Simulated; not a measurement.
ZnCd₂Te₃

The calculation's input:

```
crystal:
  lattice:
    - [4.567849625, 0.0, 0.0]
    - [-2.2839248125, 3.9558738159, 0.0]
    - [0.0, 0.0, 11.2530173091]
  atoms:
    - { symbol: Zn, position: [0.0, 0.0, 0.9988309821] }
    - { symbol: Cd, position: [0.3333333333, 0.6666666667, 0.6746521799] }
    - { symbol: Cd, position: [0.6666666667, 0.3333333333, 0.3291416171] }
    - { symbol: Te, position: [0.3333333333, 0.6666666667, 0.9284177484] }
    - { symbol: Te, position: [0.6666666667, 0.3333333333, 0.5819235541] }
    - { symbol: Te, position: [0.0, 0.0, 0.2370339183] }
basis:
  ecutwfc: 420
kpoints:
  mp_grid: { grid: [12, 12, 4] }
hamiltonian:
  xc: pbe
scf:
  occupations: { method: gaussian, width: 0.02 }
output:
  forces: true
  stress: true
  eigenvalues: true
  write_density: true
  write_potential: true
  elf: true
  volumetric_format: npy
relax:
  adjacent_minimum: "off"
  f_tol: 0.01
  max_steps: 80
  cell: { stress_tol: 0.05 }
```

Run with:

```sh
dft run input.yaml --threads 1 --pin off --max-ram 2560MiB --backend cpu --events-out ev --progress --plain --runs-dir out
```

Below, planes, directions and counts refer to the conventional cell (a = 4.57 Å, b = 4.57 Å, c = 11.26 Å, α = 90.00°, β = 90.00°, γ = 120.00°).

Space group P3m1; a structure generated by program, which may or may not match a known phase.

Method: DFT PBE, scalar-relativistic, plane waves, PAW.

In a PAW calculation such maps are meaningful between the atoms, not at the nuclei.

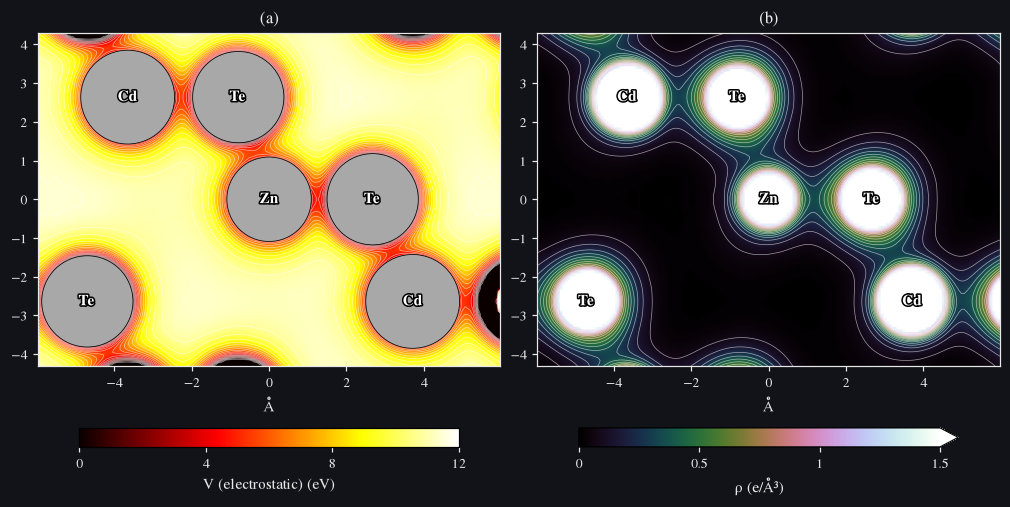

Figure 1. (a) electrostatic potential energy of an electron; (b) valence electron density on the (110) plane of the conventional cell. Grey discs cover the atomic cores in the potential map.

> What does the map show?

Atoms in the plane: Zn, Cd and Te. Zn–Te (2.68 Å): the density is about 0.39 e/Å³ at the midpoint, with its minimum of 0.34 e/Å³ about 1.2 Å from Zn. Cd–Te (2.83 Å): ρ is about 0.34 e/Å³ halfway. Zn–Te (2.76 Å): the density is about 0.35 e/Å³ at the midpoint, with its minimum of 0.31 e/Å³ about 1.2 Å from Zn. Between the atoms the lowest density in this plane is 0.002 e/Å³. Outside the cores the potential energy rises away from the atoms and is highest about 2.8 Å from the nearest atoms; its zero is arbitrary.

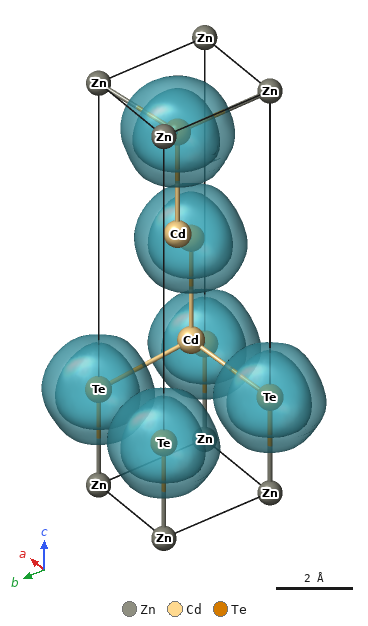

Figure 2. Isosurface of the ELF at 0.6 (cyan), seen at an oblique angle. Only the valence region is drawn (cores and ρ < 0.01 e/Å³ removed). Sticks mark near contacts.

> What do the ELF domains correspond to?

The surface consists of three regions wrapped around Te (the valence shell of each), counted in one cell of 6 atoms. Regions shared between cells count once.


Zn–Te (2.68 Å): the ELF peaks at about 0.70 in the valence shell of Te, 1.2 Å from its nucleus, and is about 0.65 at the midpoint. Cd–Te (2.83 Å): the ELF is about 0.50 at the midpoint.

> Does the calculation make it a metal, or give it a gap?

It is gapped, with a Kohn–Sham gap of 0.58 eV at the computed k-points, an upper bound to the gap of this method.

Time and hardware: the PBE cell relaxation behind this (6 atoms in its input) took 10 min of wall time on one thread of Intel Xeon at 2.5 GHz (Skylake/Cascade Lake), with a peak memory of 0.87 GiB. The host was shared, so the time is rough. The program was a development build.
